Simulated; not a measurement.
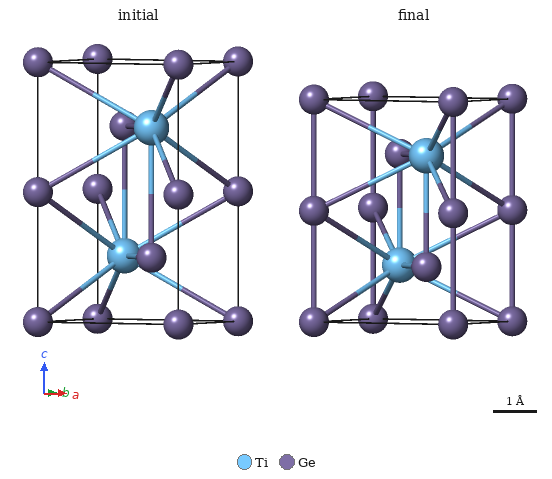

The structure of crystalline TiGe2 (a generated structure, set up in P6_3/mmc) (coarse preliminary run) before (left) and after (right) a relaxation, at one scale.

Style: ball-and-stick. Shown: the cell of the calculation, from a free direction.

Computed with DFT PBE, scalar-relativistic, plane waves, PAW. Settings: plane-wave cutoff 420 eV; k-point mesh 6 × 6 × 4; occupations gaussian; smearing width 0.1 eV; no spin polarisation; cell and atoms relaxed; force threshold 0.04 eV/Å; at most 70 steps.

What changed between the two?

Answer. No atom moves by more than 0.005 Å relative to the cell. The volume changes by −15.9 %, with a = b 4.821 → 4.778 Å (−0.9 %), c 6.096 → 5.221 Å (−14.4 %). Near-neighbour distances that change, for instance: Ge–Ti 3.048 → 2.610 Å, Ge–Ge 3.048 → 2.610 Å, Ge–Ti 3.173 → 3.052 Å, Ge–Ti 2.783 → 2.759 Å. Among the angles between lasting bonds that change: Ti–Ge–Ti 98.9° → 103.0°, Ti–Ge–Ti 81.1° → 77.0°. The space group stays P6_3/mmc (No. 194). Over 5 accepted moves (6 points after the start) the energy falls by 198 meV per atom. All forces vanish by symmetry, so only the cell relaxes. Pressure: −10.11 GPa at the start and −0.05 GPa at the end. At 1 point the geometry stayed and the basis and grid were re-selected for the new cell (energy shift of 0.5 meV per atom at most each time).

Timing: the PBE cell relaxation behind this (6 atoms in its input) took 58 s of wall time on one thread of Arm Neoverse V1, with a peak memory of 0.44 GiB. The command was `dft run input.yaml --threads 1 --pin off --max-ram 2560MiB --backend cpu --events-out ev --progress --plain --runs-dir out`. The host was shared, and the program was a development build.
